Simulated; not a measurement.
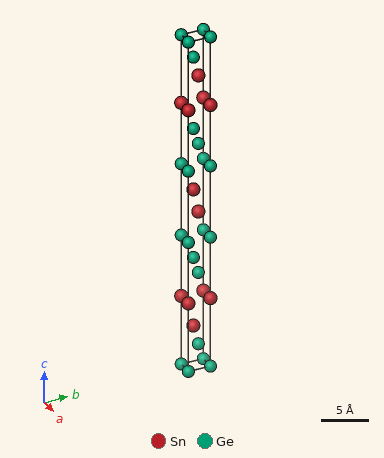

An orthographic spheres-only view of the structure, slightly off an axis. The lines enclose the conventional unit cell; boundary atoms appear with their images. Cell: a = 3.30 Å, b = 3.30 Å, c = 36.88 Å, α = 90.00°, β = 90.00°, γ = 120.00°.

The starting point was a structure type filled with these elements by a generator (whether the compound takes this form wasn't checked). Earlier steps of the study may have refined or changed the cell and positions. It went into a calculation with the program.

### State composition, symmetry and coordination.

Composition: Sn2Ge3. The atoms follow space group R-3m (No. 166); the Bravais lattice is rhombohedral (trigonal R). In the cell are 6 Sn, 9 Ge, which makes 3 formula units.

Setup: DFT PBE, scalar-relativistic, plane waves, PAW; wavefunction cutoff 420 eV, k-points about 0.18 Å⁻¹ apart, Gaussian smearing of 0.1 eV, no spin polarisation.

### Is the electronic structure metallic or gapped?

No gap: in this calculation bands cross the Fermi level.

### Give the Bader charge of each element.

Sn +0.07 e; Ge -0.07 to -0.01 e.

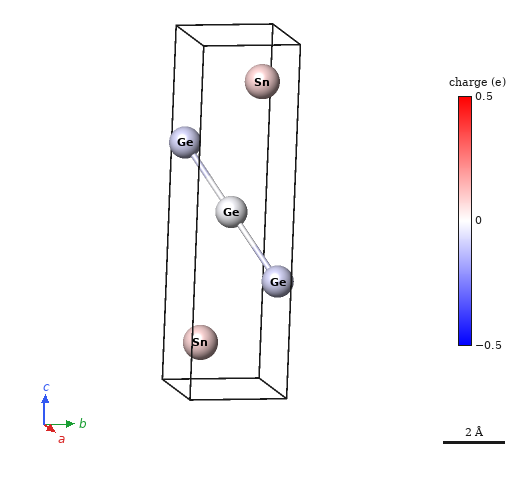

The atoms coloured by those charges. The run's cell of 5 atoms is drawn in a reduced setting, so axes and origin can differ from the first picture.

### Is the structure in equilibrium?

Yes. All forces vanish to within 0.01 eV/Å. The pressure is 0.0 GPa, close to zero.

Run time: the PBE single point behind this (5 atoms in its input) took 58 s of wall time on one thread of AMD EPYC 9B45 (Zen 5), with a peak memory of 1.4 GiB. Command: `dft run input.yaml --threads 1 --pin off --max-ram 2560MiB --backend cpu --events-out ev --progress --plain --runs-dir out`. The host was shared, and the program was a development build.
